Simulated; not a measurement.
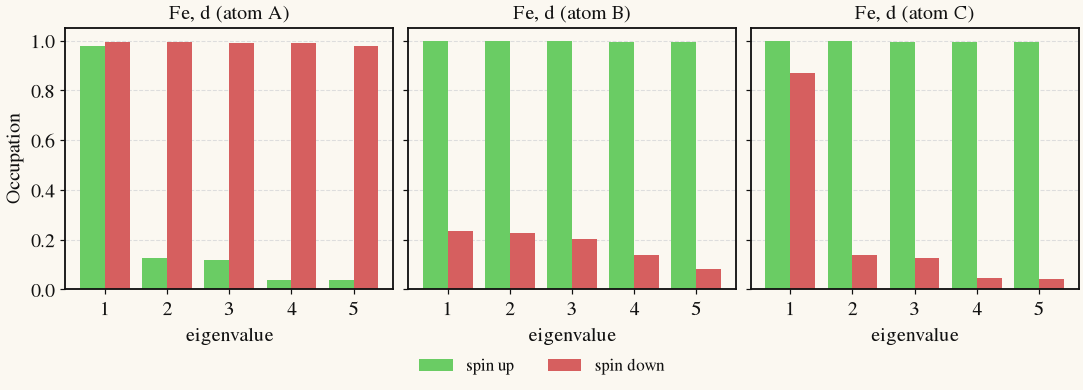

Eigenvalues of the local occupation matrix of the d shell, one panel for each unlike atom (Löwdin-orthogonalised atomic projectors).

System: Fe2GeO4, space group Fd-3m, 14 atoms in the cell, a structure borrowed from another compound, cell charge +1 e.

```cif
data_structure
_symmetry_space_group_name_H-M 'P 1'
_symmetry_Int_Tables_number 1
_cell_length_a 5.6709
_cell_length_b 5.6709
_cell_length_c 5.6709
_cell_angle_alpha 60.000
_cell_angle_beta 60.000
_cell_angle_gamma 60.000
_cell_volume 128.95
loop_
_atom_site_label
_atom_site_type_symbol
_atom_site_fract_x
_atom_site_fract_y
_atom_site_fract_z
_atom_site_occupancy
Fe1 Fe 0.50000 0.50000 0.50000 1
Fe2 Fe 0.00000 0.50000 0.50000 1
Fe3 Fe 0.50000 0.50000 0.00000 1
Fe4 Fe 0.50000 0.00000 0.50000 1
Ge1 Ge 0.12500 0.12500 0.12500 1
Ge2 Ge 0.87500 0.87500 0.87500 1
O1 O 0.24340 0.24340 0.24340 1
O2 O 0.23020 0.75660 0.75660 1
O3 O 0.24340 0.24340 0.76980 1
O4 O 0.75660 0.23020 0.75660 1
O5 O 0.76980 0.24340 0.24340 1
O6 O 0.75660 0.75660 0.75660 1
O7 O 0.24340 0.76980 0.24340 1
O8 O 0.75660 0.75660 0.23020 1
```

DFT with PBE, PAW plane waves, Ueff = 4.06 eV on Fe d, spin-polarised, 5×5×5 k mesh, 420 eV cutoff, Fermi-Dirac smearing of 0.06 eV.

### What configuration do these occupations show?

Counting eigenvalues over 0.6 as filled, Fe (atom A) has 6 filled d states (d⁶), 1 up and 5 down, high spin; the eigenvalues sum to 6.3; Fe (atom B) has 5 filled d states (d⁵), 5 up and 0 down, high spin; the eigenvalues sum to 5.9; Fe (atom C) has 6 filled d states (d⁶), 5 up and 1 down, high spin; the eigenvalues sum to 6.2. The small eigenvalues come from mixing with neighbours' orbitals.

The structure was built from a prototype or by substitution, so it need not be a known phase. The atoms aren't at rest in this cell (largest force 4.6 eV/Å), so the relaxed material can differ. Some starting moments didn't survive the run. The cell carries a charge of +1 e on a uniform background.

Time and hardware: the run behind this (14 atoms in its input) needed 5.1 min on 2 threads (processor not recorded). The program was a development build.
